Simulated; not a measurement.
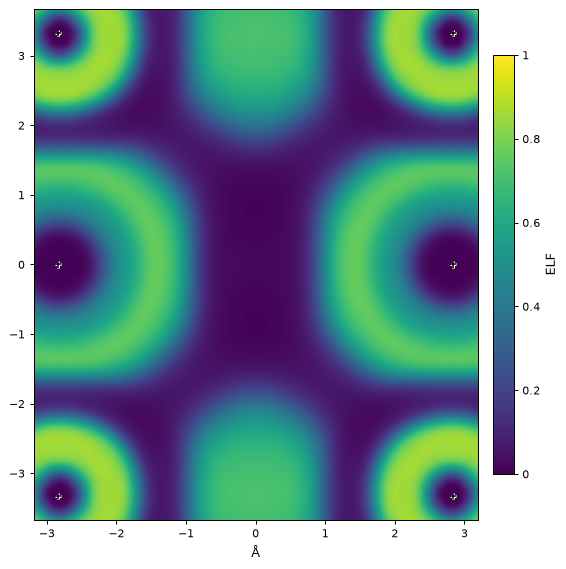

The electron localisation function on a plane through atoms (crosses mark nuclei in the plane).

These are results of DFT, PBE, plane waves, PAW, not measurements.

Candidates:
A. NaYO₂, a = 3.33 Å, b = 3.33 Å, c = 16.16 Å, α = 90.00°, β = 90.00°, γ = 120.00°. Space group R-3m; started from the I-III-VI2 or I-V-VI2 ordering on rocksalt lattice prototype, which need not be the ambient phase; changed on purpose from its base cell (hydrostatic strain -2.0%); computed pressure about 9 GPa in this cell.
B. BeSe, a = 4.90 Å, b = 4.90 Å, c = 4.90 Å, α = 90.00°, β = 90.00°, γ = 90.00°. Space group F-43m; started from the zincblende prototype, which need not be the ambient phase; changed on purpose from its base cell (hydrostatic strain -5.0%); computed pressure about 17 GPa in this cell.
C. SrTe, a = 5.68 Å, b = 5.68 Å, c = 6.64 Å, α = 90.00°, β = 90.00°, γ = 120.00°. Space group P6₃/mmc; started from the wurtzite prototype, which need not be the ambient phase.

Which candidate gave the map?

Answer. Candidate C: SrTe on the (010) plane of the conventional cell, which holds Sr and Te. Sr–Te (3.32 Å): the ELF peaks at about 0.75 in the valence shell of Te, 1.3 Å from its nucleus, and drops to about 0.10 between the two atoms.

Timing: 3 timed runs behind this (PBE single point; inputs of 2 to 4 atoms) took 3.2 to 16 s of wall time each, on 2 threads (processor not recorded). Launch command: `dft run input.yaml --threads 2 --pin off --max-ram 2211MiB --backend cpu --events-out ev --progress --plain --runs-dir out`. The program was a development build.
